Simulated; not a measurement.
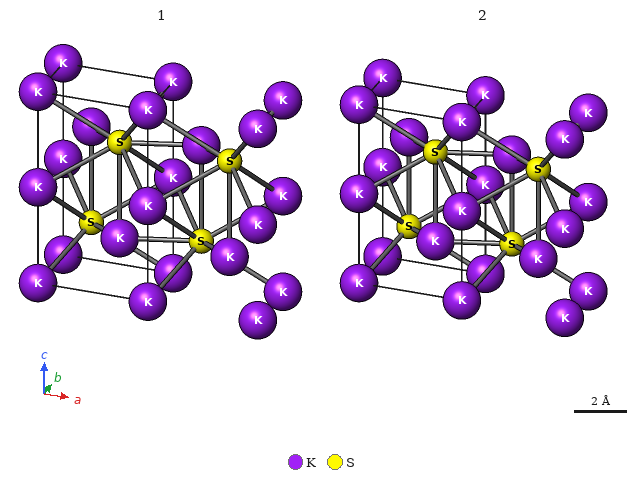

Two geometries of crystalline K2S (built on the Cs2Pt-194 type type), drawn at one scale. One is the start of a relaxation, the other its converged end. A ball-and-stick model of the cell of the calculation, repeated 2 × 1 × 1 with one cell outlined, seen slightly off an axis.

All numbers below come from DFT, PBEsol, plane waves, PAW. Set-up: plane-wave cutoff 420 eV; k-point mesh 6 × 6 × 4; occupations fermi dirac; smearing width 0.03 eV; no spin polarisation; cell and atoms relaxed; force threshold 0.01 eV/Å; at most 120 steps.

Q: Which of the two is the end point?

A: Structure 2 is the relaxed one. After 5 accepted moves (6 points after the start) the energy has fallen by 68.7 meV per atom. All forces vanish by symmetry, so only the cell relaxes. The pressure goes from −2.97 to 0.00 GPa. At 1 point the geometry stayed and the basis and grid were re-selected for the new cell (energy shift of 0.1 meV per atom at most each time). No atom moves by more than 0.005 Å relative to the cell. The drawn cell changes as follows: a = b 5.572 → 5.216 Å (−6.4 %), c 7.578 → 7.065 Å (−6.8 %); the volume changes by −18.3 %. Near-neighbour distances that change, for instance: K–S 3.789 → 3.532 Å, K–K 3.789 → 3.532 Å, K–K 3.733 → 3.491 Å, K–S 3.733 → 3.491 Å. The space group stays P6_3/mmc (No. 194).

The PBEsol relaxation behind this (6 atoms in its input) took 11 s of wall time on 2 threads of AMD EPYC 7R13 (Zen 3), with a peak memory of 0.62 GiB. The command was `dft run input.yaml --threads 2 --pin off --max-ram 29491MiB --backend cpu --events-out ev --progress --plain --runs-dir out`. The host was shared, so the time is rough. The program was a development build.
